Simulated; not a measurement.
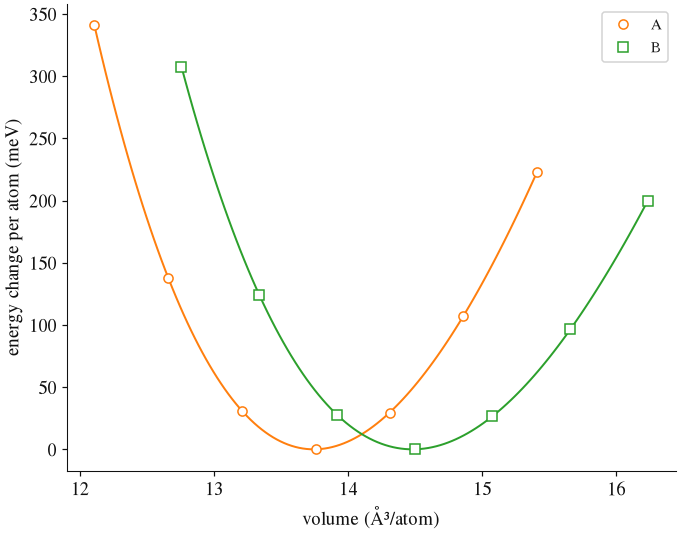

The figure compares two calculations of the energy against volume, each curve from its own zero. The first is for Os, space group Fm-3m (No. 225).

The cell holds 1 atom.

Calculation: plane-wave DFT, scalar-relativistic PAW made under PBE with cores redone for the functional, no dispersion; the given relaxed cell is scaled uniformly, energy at zero smearing counts from the unscaled cell, pressure at the given Fermi-Dirac smearing is positive in compression. Level: RPBE, no spin polarisation.

- wave cutoff: 420 eV
- smearing width: 0.1 eV
- k mesh: 16×16×16

In the second, the level changes from RPBE to LDA, each curve being scaled from that level's own relaxed cell.

**Which of A and B is the second calculation, and what did the change do?**

A. The equilibrium volume falls from 14.48 to 13.75 Å³/atom (−5.0 %) and the bulk modulus rises from 376 to 440 GPa (+17 %). As usual, the local density approximation binds more tightly than this gradient-corrected functional.

V0 and the bulk modulus come from third-order Birch–Murnaghan fits.

Timing: 14 timed runs behind this needed 0.71 to 1.1 s of wall time each (median 0.91 s), on 2 threads of Arm Neoverse V1 (where recorded). Some hosts were shared, so the times are rough. The program was a development build.
